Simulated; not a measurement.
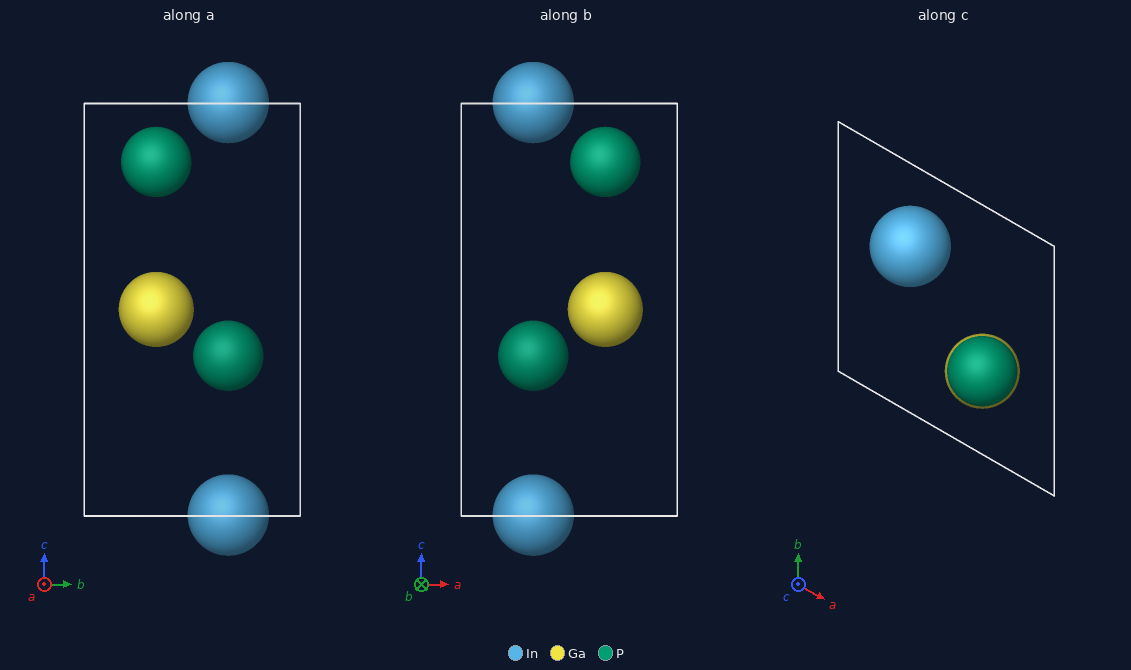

An orthographic spheres-only view of the structure, along the a axis, along the b axis and along the c axis. Atoms at the boundary of the conventional unit cell (the box) are drawn once for each face, edge or corner they touch.

Lattice parameters: a = 4.0414 Å, b = 4.0414 Å, c = 6.6813 Å, α = 90.000°, β = 90.000°, γ = 120.000°.

### Write down what is shown as a CIF with its space group and independent sites, with free fractional coordinates to two decimals.

```cif
data_structure
_symmetry_space_group_name_H-M 'P 3 m 1'
_symmetry_Int_Tables_number 156
_cell_length_a 4.0414
_cell_length_b 4.0414
_cell_length_c 6.6813
_cell_angle_alpha 90.000
_cell_angle_beta 90.000
_cell_angle_gamma 120.000
_cell_volume 94.51
loop_
_atom_site_label
_atom_site_type_symbol
_atom_site_symmetry_multiplicity
_atom_site_Wyckoff_symbol
_atom_site_fract_x
_atom_site_fract_y
_atom_site_fract_z
_atom_site_occupancy
In1 In 1 b 0.3333 0.6667 0.00 1
Ga1 Ga 1 c 0.6667 0.3333 0.50 1
P1 P 1 c 0.6667 0.3333 0.86 1
P2 P 1 b 0.3333 0.6667 0.39 1
```

Origin of the cell: a structure type filled with these elements by a generator (whether the compound takes this form wasn't checked). The structure drawn was relaxed with the program, DFT PBE, scalar-relativistic, plane waves, PAW.

The PBE cell relaxation behind this (4 atoms in its input) took 69 s of wall time on one thread of AMD EPYC 7R43 (Zen 3), with a peak memory of 0.55 GiB. The command was `dft run input.yaml --threads 1 --pin off --max-ram 2560MiB --backend cpu --events-out ev --progress --plain --runs-dir out`. The host was shared, so the time is rough. The program was a development build.
